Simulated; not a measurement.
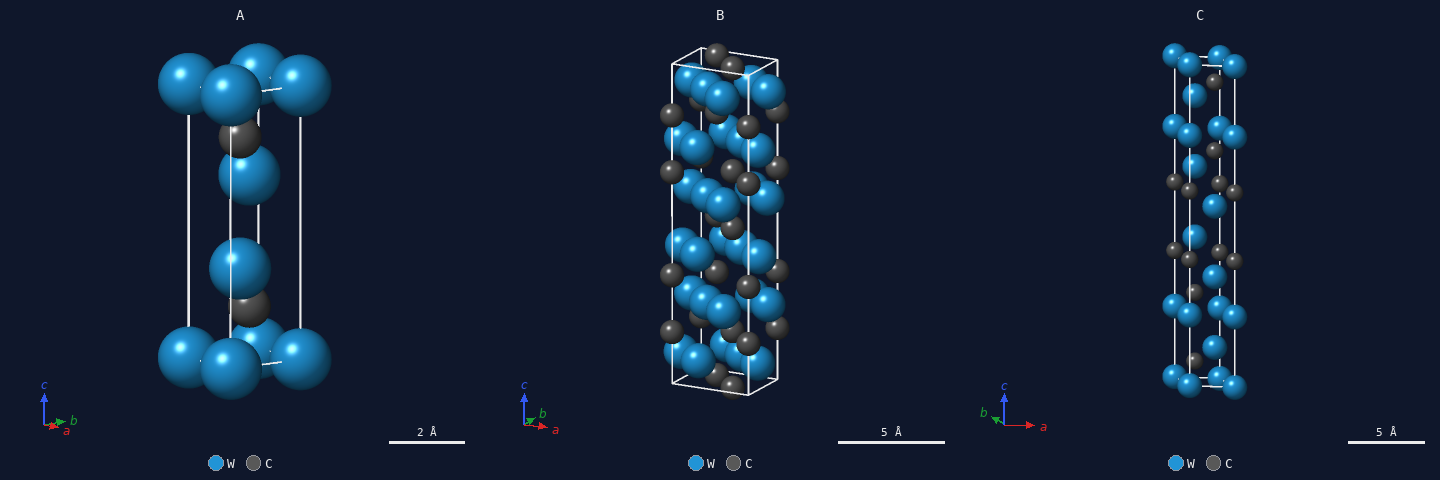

Three structures of W3C2, each relaxed to rest (conventional cells in solid outline, small ones repeated, each panel with its own scale). Method: DFT PBE, scalar-relativistic, plane waves, PAW, without spin polarisation.

### What are the structures shown?

A: 5 atoms a cell on a primitive hexagonal lattice, P-3m1; B: 30 atoms a cell on a rhombohedral (trigonal R) lattice, R-3c; C: 15 atoms a cell on a rhombohedral (trigonal R) lattice, R-3m.

### Rank them by energy, lowest first.

B, then A (+65 meV/atom) and C (+90 meV/atom), energies at zero smearing.

### Collect the results in a table.

| panel | structure | E − E(lowest) (meV/atom) | volume (Å³/atom) | gap (eV) |
| --- | --- | --- | --- | --- |
| B | R-3c | 0 | 11.8 | metal |
| A | P-3m1 | 65 | 11.7 | metal |
| C | R-3m | 90 | 11.8 | metal |

Some of these may be structure types tried for this composition rather than known phases, and the most stable form need not be among them. Gaps are taken on the k-mesh, the band path or extra points of each run.

Run times: 3 timed runs behind this (PBE cell relaxation; inputs of 5 to 10 atoms) needed 3.7 to 6.5 min of wall time each, on one thread (processor not recorded). Launch command: `dft run input.yaml --threads 1 --pin off --max-ram 2560MiB --backend cpu --events-out ev --progress --plain --runs-dir out`. The program was a development build.
